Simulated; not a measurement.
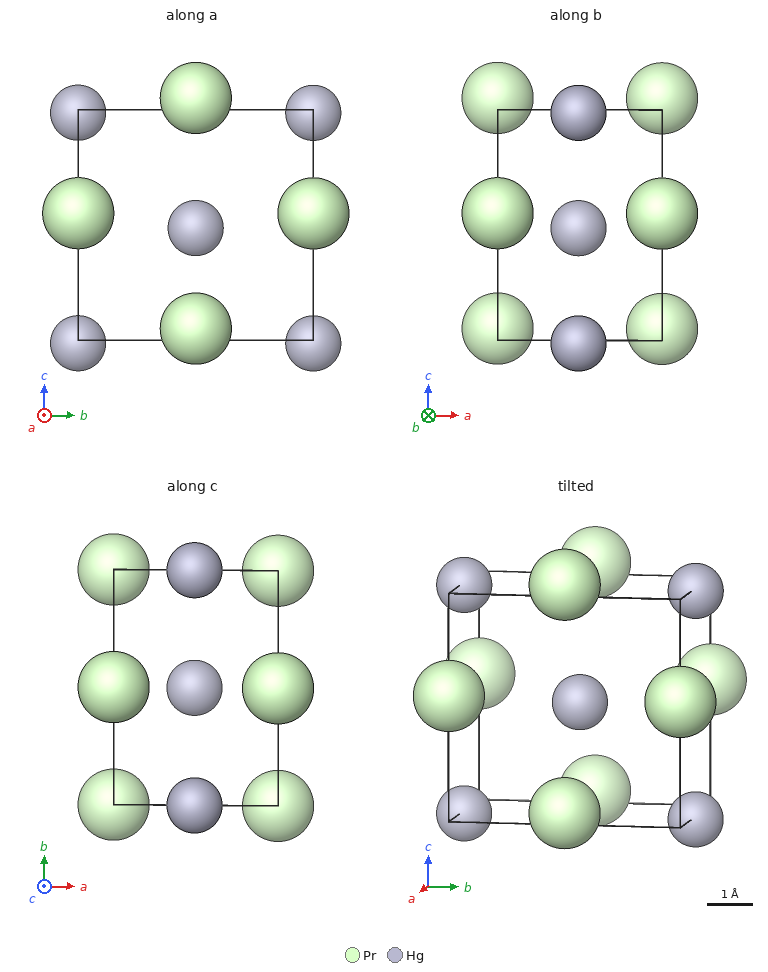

View along the a axis, along the b axis, along the c axis and slightly off an axis, drawn as a spheres-only model. One drawn cell (a repeat of the simulation cell) is outlined, and atoms on its boundary appear in each equivalent place.

Lattice parameters: a = 3.713 Å, b = 5.311 Å, c = 5.207 Å, α = 90.04°, β = 90.13°, γ = 90.46°. Put a along x and b in the xy plane.

Put the structure into a POSCAR file, with free fractional coordinates to two decimals.

Answer.
```
Pr Hg
1.0
     3.713    0.000    0.000
    -0.042    5.310    0.000
    -0.012   -0.004    5.207
Pr Hg
2 2
Direct
  0.00 0.00 0.55
  0.00 0.50 0.05
  0.49 0.50 0.49
  0.49 0.00 0.99
```

About the cell: it is a known structure type with the cell strained and the atoms shaken on purpose, and it is unrelaxed. It was the input of a calculation with the program.

At this level of theory the cell isn't at rest (compressed, at 9 GPa), so its distances can differ from those at equilibrium, the more so the softer the solid.

Time and hardware: the run behind this (2 atoms in its input) took 74 s of wall time on one thread (processor not recorded). The program was a development build.
